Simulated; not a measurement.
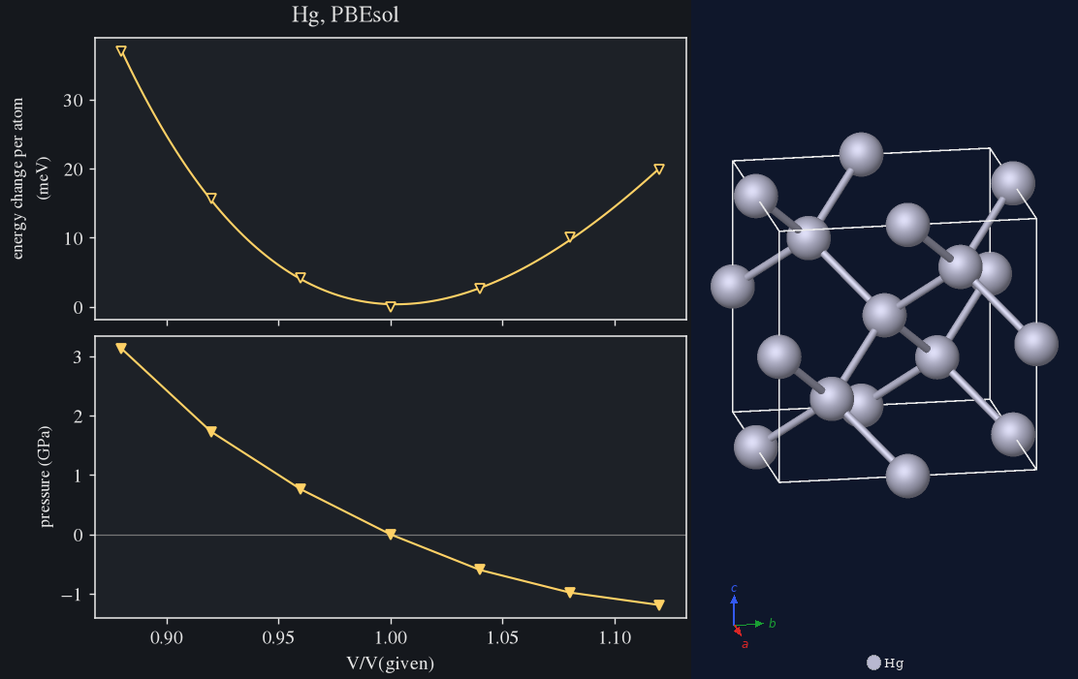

The picture above shows the energy change per atom and pressure against V/V(given) for Hg, space group Fd-3m (No. 227). The conventional cell is drawn beside the plot.

Starting cell:
```
Hg
1.0
     0.00000    3.31556    3.31556
     3.31556    0.00000    3.31556
     3.31556    3.31556    0.00000
Hg
2
Direct
  0.12500 0.12500 0.12500
  0.87500 0.87500 0.87500
```

Method: plane-wave DFT, scalar-relativistic PAW made under PBE with cores redone for the functional, no dispersion; the given relaxed cell is scaled uniformly, energy at zero smearing counts from the unscaled cell, pressure at the given Fermi-Dirac smearing is positive in compression. Level: PBEsol, no spin polarisation.

wave cutoff 420 eV; smearing width 0.1 eV; k mesh 9×9×9.

V(given) is 36.45 Å³/atom.

Give the fitted equation-of-state parameters.

Answer. A third-order Birch–Murnaghan fit gives V0 = 36.54 Å³/atom, B0 = 16.1 GPa and B′ = 5.7.

Read off the course of the pressure.

Answer. It falls from 3.13 GPa at V/V(given) 0.88 to −1.19 GPa at 1.12, and changes sign near 1.00.

The computed values:

```
V/V(given)  energy change per atom (meV)  pressure (GPa)
      0.88                         37.06            3.13
      0.92                         15.63            1.73
      0.96                          4.13            0.76
      1.00                          0.00            0.00
      1.04                          2.69           -0.60
      1.08                         10.05           -0.98
      1.12                         19.86           -1.19
```

Run times: 7 timed runs behind this (PBEsol equation of state; inputs of 2 atoms) needed 1.1 to 2 s of wall time each (median 1.5 s), on 2 threads of Intel Xeon Platinum 8488C (Sapphire Rapids). Launch command: `dft run input.yaml --threads 2 --pin off --max-ram 5120MiB --backend cpu --events-out ev --progress --plain --runs-dir out`. The hosts were shared with other jobs. The program was a development build.
